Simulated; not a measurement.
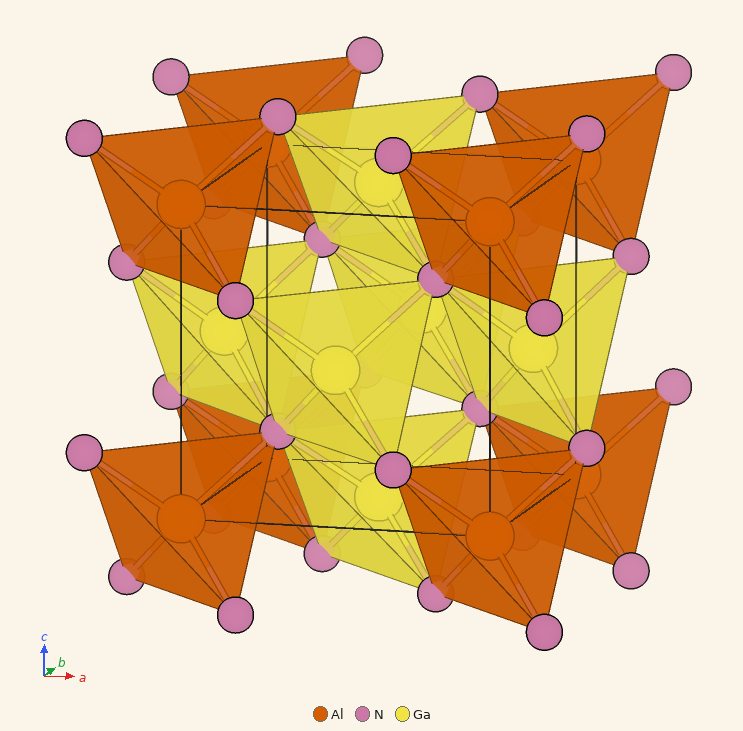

An orthographic polyhedral view of the structure, slightly off an axis. The conventional unit cell is outlined; an atom on or near a face, edge or corner is repeated at each equivalent position. Some atoms of the next cells are drawn as well.

AlGa$_{3}$N$_{4}$, space group P-43m (No. 215), a = 4.465 Å, b = 4.465 Å, c = 4.465 Å, α = 90.00°, β = 90.00°, γ = 90.00°. Its origin is a structure type filled with these elements by a generator (whether the compound takes this form wasn't checked). Earlier steps of the study, as a rule a relaxation of our own, may have changed the cell and positions, so they can lie some per cent off the listed ones. It went into a calculation with the program.

This one geometry was computed with an electronic-structure code (DFT, plane waves, PAW) at five levels of theory: PBE with spin-orbit coupling, HSE06, r2SCAN, PBE and PBE0. It was relaxed beforehand with r2SCAN.

### Which level gives the highest pressure at this volume, and what does that say about its equilibrium volume?

Highest: PBE with spin-orbit coupling (5.8 GPa) and PBE (5.8 GPa), which points to the largest equilibrium volume. Lowest, with the smallest volume: HSE06 (-0.2 GPa), r2SCAN (0.0 GPa) and PBE0 (-0.3 GPa). Levels within 0.5 GPa of each other can't be told apart.

### How does the band gap change with the level of theory?

PBE with spin-orbit coupling: a gap of 2.35 eV, direct; PBE: a gap of 2.36 eV, direct; r2SCAN: a gap of 2.82 eV, direct; HSE06: a gap of 3.63 eV, direct; PBE0: a gap of 4.33 eV, direct.

### Collect the results in a table.

| level | cutoff (eV) | k-mesh of the run's cell | gap (eV) | pressure (GPa) |
| --- | --- | --- | --- | --- |
| PBE with spin-orbit coupling | 420 | 6×6×6 | 2.35 | 5.8 |
| HSE06 | 420 | 4×4×4 | 3.63 | -0.2 |
| r2SCAN | 500 | 6×6×6 | 2.82 | 0.0 |
| PBE | 420 | 6×6×6 | 2.36 | 5.8 |
| PBE0 | 420 | 4×4×4 | 4.33 | -0.3 |

Gaps are taken on the k-mesh, the band path or extra points of each run.

Time and hardware: 5 timed runs behind this (inputs of 8 atoms) took 4.3 to 42 s of wall time each (median 16 s), on 4 threads of Arm Neoverse V2. Among them: PBE band structure, 4.3 s; r2SCAN single point, 5.1 s; PBE0 single point, 41 s; HSE06 single point, 42 s. Launch command: `dft run input.yaml --threads 4 --pin off --max-ram 6451MiB --backend cpu --events-out ev --progress --plain --runs-dir out`. This isn't a like-for-like benchmark. The hosts were shared, and the program was a development build.
